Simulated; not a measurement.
**Run report: Ta, geometry relaxation (part 2 of 2)**

Ta (P6₃/mmc, 2 atoms in the cell); DFT, PBEsol, PAW with the program's default frozen-core files, scalar-relativistic, no spin polarisation; cutoff 420 eV, 17×17×9 k-mesh, Fermi–Dirac smearing of 0.05 eV. The structure was built on a prototype by a generator; it need not be a known phase. It belongs to a series of runs on one base structure; here: bulk cell relaxed.

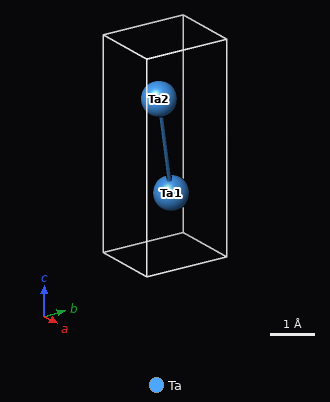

**Figure 1.** The geometry at step 4 of the log (ball-and-stick view of the cell of the calculation, seen slightly off an axis; atoms are numbered from 1 in the order of the input).

### The program's output, continued
```
SCF iter   1: F=—  HF=-19612.415819 eV  |F-HF|=—  |Δ(HF+E_count)|=         —  Δρ=5.97e-5  dr2=1.51e-6  ethr=3.26e-9  ⟨swp⟩=2.2  Hψ=17147  notcnv=0
preconditioner: auto → Kerker (q_TF=auto, 2.581 Å⁻¹)  [metal: Δε(μ)=0.022 eV  Ē_g=4.711 eV  σ=0.050 eV  W_gap=0.11  n_scr=10 (ndim 8)  ℏωp=19.5 eV  f_vac=0.000  D(μ)=2.20/eV (n_scr^D=22)]
SCF iter   2: F=—  HF=-19612.415830 eV  |F-HF|=—  |Δ(HF+E_count)|=   1.10e-5  Δρ=3.36e-5  dr2=5.01e-7  ethr=3.26e-9  ⟨swp⟩=1.2  Hψ=2943  notcnv=0
iter 3 did not close the SCF: its close was put off for the readings that it lacked (scf_convergence_deferred on its scf_iter line)
SCF iter   3: F=-19612.415830 eV  HF=-19612.415830 eV  |F-HF|=1.45e-9  |Δ(HF+E_count)|=   1.90e-7  Δρ=3.67e-6  dr2=4.02e-9  ethr=1.93e-9  ⟨swp⟩=2.4  Hψ=3551  notcnv=0
iter 4 did not close the SCF: its close was put off for the readings that it lacked (scf_convergence_deferred on its scf_iter line)
SCF iter   4: F=-19612.415830 eV  HF=-19612.415830 eV  |F-HF|=1.09e-11  |Δ(HF+E_count)|=   1.62e-9  Δρ=5.93e-7  dr2=6.59e-11  ethr=1.55e-11  ⟨swp⟩=2.4  Hψ=4249  notcnv=0
iter 5 did not close the SCF: its close was put off for the readings that it lacked (scf_convergence_deferred on its scf_iter line)
SCF iter   5: F=-19612.415830 eV  HF=-19612.415830 eV  |F-HF|=1.09e-11  |Δ(HF+E_count)|=  1.82e-11  Δρ=8.21e-8  dr2=1.48e-12  ethr=1.00e-12  ⟨swp⟩=1.0  Hψ=2810  notcnv=0
SCF iter   6: F=-19612.415830 eV  HF=-19612.415830 eV  |F-HF|=7.28e-12  |Δ(HF+E_count)|=  3.64e-12  Δρ=1.82e-8  dr2=9.77e-14  ethr=1.00e-12  ⟨swp⟩=1.1  Hψ=6285  notcnv=0
SCF 7 converged in 6 iterations: F = -19612.415830 eV  dr2 = 9.77e-14
relax step   7: F+E_penalty+E_count = -19612.41582965 eV  Δ(F+E_penalty+E_count) = -1.999e-6 eV  max|allowed force component| = 3.007e-17 eV/Å  Δτ_max = 0.0000 Å  P = +0.001 GPa  Ω = 36.237 Å³  energy of the carried Pulay correction = -2.544e-6 eV  (6 SCF iters, dr2 threshold 2.71e-8 eV, accepted)
iter 1 solved again at ethr=9.64e-8 eV; its pass at ethr=3.10e-3 eV (dr2=2.51e-5 eV) is discarded
SCF iter   1: F=—  HF=-19612.415820 eV  |F-HF|=—  |Δ(HF+E_count)|=         —  Δρ=8.05e-7  dr2=5.89e-11  ethr=9.64e-8  ⟨swp⟩=3.1  Hψ=19613  notcnv=0
eigensolver tolerance schedule: the retry pair's looser diagonalisation over-reported the residual by 425563.09 of it (diagonalisation noise at an unbounded share of the residual, at the tolerance the schedule requests for it); recorded, not acted on — ethr = c·dr2/N_el stays at c = 1.0e-1
preconditioner: auto → Kerker (q_TF=auto, 2.581 Å⁻¹)  [metal: Δε(μ)=0.021 eV  Ē_g=4.711 eV  σ=0.050 eV  W_gap=0.11  n_scr=10 (ndim 8)  ℏωp=19.5 eV  f_vac=0.000  D(μ)=2.20/eV (n_scr^D=22)]
SCF iter   2: F=—  HF=-19612.415832 eV  |F-HF|=—  |Δ(HF+E_count)|=   1.18e-5  Δρ=4.97e-7  dr2=1.44e-11  ethr=1.00e-12  ⟨swp⟩=3.6  Hψ=7266  notcnv=0
iter 3 did not close the SCF: its close was put off for the readings that it lacked (scf_convergence_deferred on its scf_iter line)
SCF iter   3: F=-19612.415832 eV  HF=-19612.415832 eV  |F-HF|=0.00e0  |Δ(HF+E_count)|=  7.28e-12  Δρ=2.87e-7  dr2=5.61e-12  ethr=1.00e-12  ⟨swp⟩=1.0  Hψ=2805  notcnv=0
iter 4 did not close the SCF: its close was put off for the readings that it lacked (scf_convergence_deferred on its scf_iter line)
SCF iter   4: F=-19612.415832 eV  HF=-19612.415832 eV  |F-HF|=1.46e-11  |Δ(HF+E_count)|=  7.28e-12  Δρ=3.08e-8  dr2=2.73e-13  ethr=1.00e-12  ⟨swp⟩=1.0  Hψ=2805  notcnv=0
iter 5 did not close the SCF: its close was put off for the readings that it lacked (scf_convergence_deferred on its scf_iter line)
SCF iter   5: F=-19612.415832 eV  HF=-19612.415832 eV  |F-HF|=1.82e-11  |Δ(HF+E_count)|=  1.46e-11  Δρ=1.55e-8  dr2=7.18e-14  ethr=1.00e-12  ⟨swp⟩=1.0  Hψ=2805  notcnv=0
iter 6 did not close the SCF: its close was put off for the readings that it lacked (scf_convergence_deferred on its scf_iter line)
SCF iter   6: F=-19612.415832 eV  HF=-19612.415832 eV  |F-HF|=3.64e-12  |Δ(HF+E_count)|=  1.82e-11  Δρ=7.70e-9  dr2=1.57e-14  ethr=1.00e-12  ⟨swp⟩=1.0  Hψ=2805  notcnv=0
SCF iter   7: F=-19612.415832 eV  HF=-19612.415832 eV  |F-HF|=1.09e-11  |Δ(HF+E_count)|=  7.28e-12  Δρ=2.57e-9  dr2=1.78e-15  ethr=1.00e-12  ⟨swp⟩=2.2  Hψ=7374  notcnv=0
SCF 8 converged in 7 iterations: F = -19612.415832 eV  dr2 = 1.78e-15
relax step   8: F+E_penalty+E_count = -19612.41583164 eV  Δ(F+E_penalty+E_count) = -1.991e-6 eV  max|allowed force component| = 2.660e-17 eV/Å  Δτ_max = 0.0000 Å  P = +0.001 GPa  Ω = 36.237 Å³  stress off target by 3.40e-3 GPa  SCF on the basis re-selected at this cell (its energy is not comparable with the rows above)  (7 SCF iters)
```

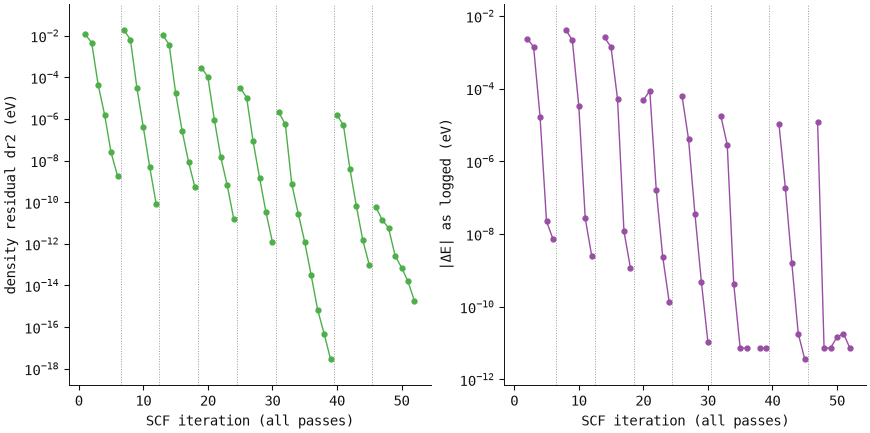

**Figure 2.** Convergence of the self-consistent field: density residual dr2 and size of the energy change against the SCF iteration. The dotted lines part the SCF passes of the relaxation: geometry steps, rejected trials and re-solves on a re-selected basis. The 8 passes take 6 to 9 iterations each, 52 in all.

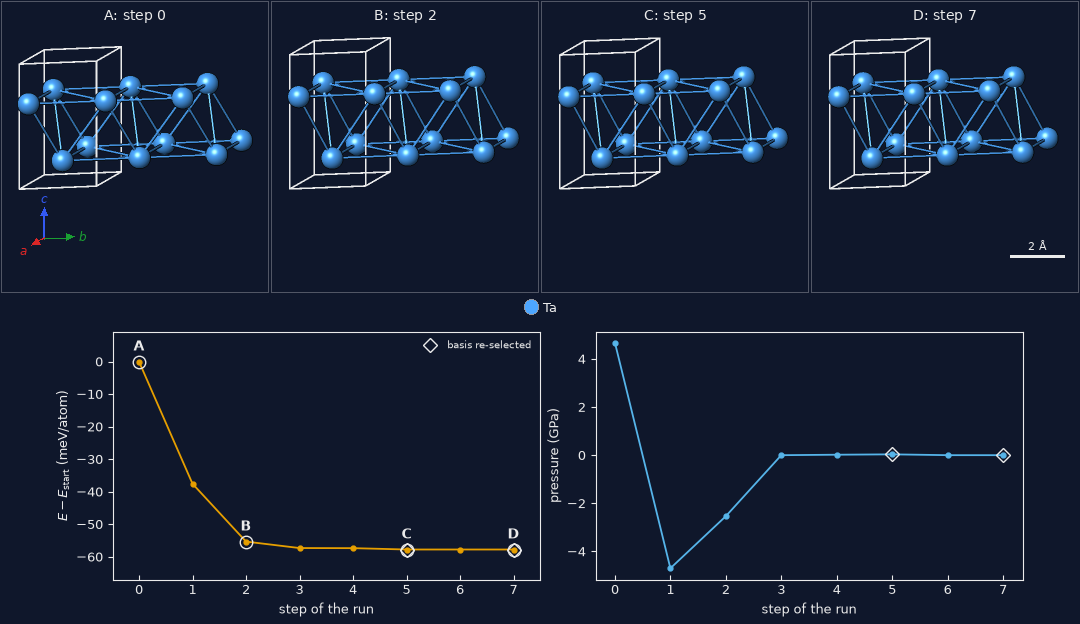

**Figure 3.** Frames of the relaxation (ball-and-stick view of the cell of the calculation, repeated 2 × 3 × 1, seen slightly off an axis) above the curves, on which the letters mark them (the first geometry is step 0 here and step 1 in the log).

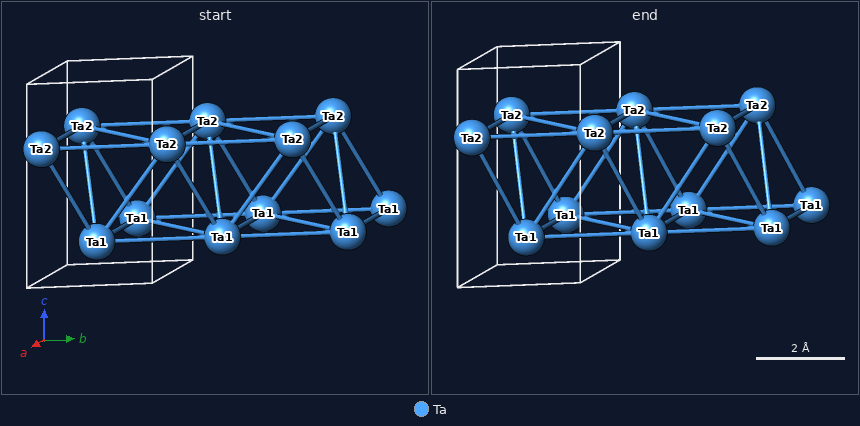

**Figure 4.** Before (left) and after (right) the relaxation, at one scale (ball-and-stick view of the cell of the calculation, repeated 2 × 3 × 1, seen slightly off an axis). Over 5 geometry steps the energy falls by 57.8 meV per atom. All forces vanish by symmetry, so only the cell relaxes. Pressure: 4.67 GPa at the start and 0.00 GPa at the end. No atom moves by more than 0.005 Å relative to the cell. The volume changes by +2.3 %, with a = b 2.933 → 2.868 Å (−2.2 %), c 4.752 → 5.087 Å (+7.0 %). Among the contacts that change: Ta1–Ta2 2.918 → 3.035 Å, Ta1–Ta1 2.933 → 2.868 Å. The space group stays P6_3/mmc (No. 194). The energy change given includes the shifts at the re-selections in mid-walk, which come without any move. A last SCF at the same geometry on a re-selected plane-wave basis shifts the energy by next to nothing (0.0 meV per atom). (Atoms are counted from 1 in the order of the input.)

```
basis re-selected at this cell: Δ(F+E_penalty+E_count) = -1.991e-6 eV, ΔP = +0.000 GPa vs the last step (what re-selecting the basis moved, of the pressure what is left beyond the Pulay correction that the steps carried, after the strain that the cell walked since its last selection, with what the two solves' SCF thresholds leave and, on support functions, any second-order correction that the steps lacked; it is no measure of the basis error at this ecutwfc). This SCF's stress stands 3.40e-3 GPa from its target on what of the cell is left free (relax.cell.stress_tol is 5.00e-2 GPa) and its largest allowed force component is 2.66e-17 eV/Å (relax.f_tol is 5.00e-3 eV/Å): within both
SCF converged after 7 iterations
Free energy (F): -19612.415832 eV
Harris-Foulkes:  -19612.415832 eV  (|F-HF|=1.09e-11)
Internal energy: -19612.397311 eV  (E = F + TS)
E sigma→0 (E₀):  -19612.406571 eV
Entropy (-TS):   -0.018520 eV (-9.260 meV/atom)
Fermi energy:    18.764835 eV
--- Per-component energies (eV) ---
  E_band       = -212.717226
  E_kinetic    = 732.509480
  E_local      = -1114.043334  (includes V_loc(G=0)·N_el)
  E_nonlocal   = 35.250239
  E_hartree    = 385.567992
  E_xc         = -433.791561
  E_vxc        = -407.394744  (∫ρ·V_xc dr)
  E_paw        = -16545.039496  (= ΣΔE_a)
  E_vpaw       = -230.175127  (= ΣTr[D̂ρ^β])
  E_aug_tail   = 0.000277  (compensation charges beyond the density's cutoff)
  E_ewald      = -2673.278200
  E_core_change = 0.427293  (= ΣΔE_core)
  E_smearing   = -0.018520  (= −TS)
  E_closure    = 0.000000  (closes the sum)
  Σ components = -19612.415832   (vs F -19612.415832, Δ=0.00e0)
--- Forces (eV/Å), atoms counted from 1 ---
  atom   1  Ta     0.00000000     0.00000000     0.00000000
  atom   2  Ta    -0.00000000    -0.00000000    -0.00000000
  max |Σ_I F_I| component: 6.94e-18 eV/Å
--- Stress (GPa, compression-positive) ---
       -0.000447       0.000000       0.000000
        0.000000      -0.000447      -0.000000
        0.000000      -0.000000       0.003395
  P = ⅓ Tr σ = 0.0008 GPa (0.008 kbar)
--- Relaxed structure (6 steps of the walk, 6 accepted, 2 SCFs on fresh bases) ---
  F+E_penalty+E_count = -19612.41583164 eV   max|allowed force component| = 2.660e-17 eV/Å   (the final SCF, on the basis selected at the relaxed cell)
  cell:  # Å, volume = 36.2374 Å³
    - [2.8680687533123828, 1.0752396914320831e-35, 0.0]
    - [-1.4340343766561914, 2.483820400168888, 0.0]
    - [0.0, 0.0, 5.086825098823348]
  atoms:
    - { symbol: Ta, position: [0.3333333333333333, 0.6666666666666666, 0.25] }
    - { symbol: Ta, position: [0.6666666666666666, 0.3333333333333333, 0.75] }
```

### Trajectory as extended XYZ (Å, eV, eV/Å), 8 frames, from step=1 to step=8
```
2
Lattice="2.9333 0.0000 0.0000 -1.4667 2.5403 0.0000 0.0000 0.0000 4.7520" Properties=species:S:1:pos:R:3:forces:R:3 step=1 energy=-19612.30030 pressure_GPa=4.67
Ta    0.0000    1.6936    1.1880    0.0000   0.0000   0.0000
Ta    1.4667    0.8468    3.5640    0.0000   0.0000   0.0000
2
Lattice="2.9301 0.0000 0.0000 -1.4651 2.5375 0.0000 0.0000 0.0000 4.9851" Properties=species:S:1:pos:R:3:forces:R:3 step=2 energy=-19612.37539 pressure_GPa=-4.70
Ta    0.0000    1.6917    1.2463    0.0000   0.0000   0.0000
Ta    1.4651    0.8458    3.7388    0.0000   0.0000   0.0000
2
Lattice="2.8833 0.0000 0.0000 -1.4417 2.4970 0.0000 0.0000 0.0000 5.0967" Properties=species:S:1:pos:R:3:forces:R:3 step=3 energy=-19612.41096 pressure_GPa=-2.53
Ta    0.0000    1.6647    1.2742    0.0000   0.0000   0.0000
Ta    1.4417    0.8323    3.8225    0.0000   0.0000   0.0000
2
Lattice="2.8665 0.0000 0.0000 -1.4333 2.4825 0.0000 0.0000 0.0000 5.0924" Properties=species:S:1:pos:R:3:forces:R:3 step=4 energy=-19612.41494 pressure_GPa=0.00
Ta    0.0000    1.6550    1.2731    0.0000   0.0000   0.0000
Ta    1.4333    0.8275    3.8193    0.0000   0.0000   0.0000
2
Lattice="2.8683 0.0000 0.0000 -1.4342 2.4840 0.0000 0.0000 0.0000 5.0849" Properties=species:S:1:pos:R:3:forces:R:3 step=5 energy=-19612.41500 pressure_GPa=0.02
Ta    0.0000    1.6560    1.2712    0.0000   0.0000   0.0000
Ta    1.4342    0.8280    3.8137    0.0000   0.0000   0.0000
2
Lattice="2.8683 0.0000 0.0000 -1.4342 2.4840 0.0000 0.0000 0.0000 5.0849" Properties=species:S:1:pos:R:3:forces:R:3 step=6 energy=-19612.41583 pressure_GPa=0.04
Ta    0.0000    1.6560    1.2712    0.0000   0.0000   0.0000
Ta    1.4342    0.8280    3.8137    0.0000   0.0000   0.0000
2
Lattice="2.8681 0.0000 0.0000 -1.4340 2.4838 0.0000 0.0000 0.0000 5.0868" Properties=species:S:1:pos:R:3:forces:R:3 step=7 energy=-19612.41583 pressure_GPa=0.00
Ta    0.0000    1.6559    1.2717    0.0000   0.0000   0.0000
Ta    1.4340    0.8279    3.8151    0.0000   0.0000   0.0000
2
Lattice="2.8681 0.0000 0.0000 -1.4340 2.4838 0.0000 0.0000 0.0000 5.0868" Properties=species:S:1:pos:R:3:forces:R:3 step=8 energy=-19612.41583 pressure_GPa=0.00
Ta    0.0000    1.6559    1.2717    0.0000   0.0000   0.0000
Ta    1.4340    0.8279    3.8151    0.0000   0.0000   0.0000
```

The run was set up as follows.

### Input file
```yaml
crystal:
  lattice:
    - [2.9333243912, 0.0, 0.0]
    - [-1.4666621956, 2.5403334404, 0.0]
    - [0.0, 0.0, 4.7519855138]
  atoms:
    - { symbol: Ta, position: [0.3333333333, 0.6666666667, 0.25] }
    - { symbol: Ta, position: [0.6666666667, 0.3333333333, 0.75] }
kpoints:
  mp_grid: { grid: [17, 17, 9] }
scf:
  occupations: { method: fermi_dirac, width: 0.05 }
hamiltonian:
  xc: pbesol
  pseudopotentials: { kind: paw }
output:
  forces: true
  stress: true
relax:
  f_tol: 0.005
  max_steps: 40
  cell: {}
```

Run as:
```bash
dft run input.yaml --threads 2 --pin off --max-ram 4096MiB --backend cpu --events-out ev --progress --plain --runs-dir out
```

### Key numbers

| quantity | value |
| --- | --- |
| outcome | converged |
| space group (tolerance 0.01 Å) | P6₃/mmc (194) |
| electrons treated | 26 |
| free energy | −19612.4158 eV |
| Fermi energy | 18.765 eV |
| pressure | 0.00 GPa |
| final volume | 36.24 Å³ |
| largest force (length of the vector) at the end | under 0.001 eV/Å |
| final cell | a = 2.868 Å, b = 2.868 Å, c = 5.087 Å, α = 90.00°, β = 90.00°, γ = 120.00° |
| hardware | 2 threads of Intel Xeon (Granite Rapids), 32 GiB of memory available, shared host |
| wall time | 9.8 s (CPU time 19 s) |
| peak memory | 0.43 GiB |

### Notes

Spin–orbit coupling is left out, which matters for Ta.
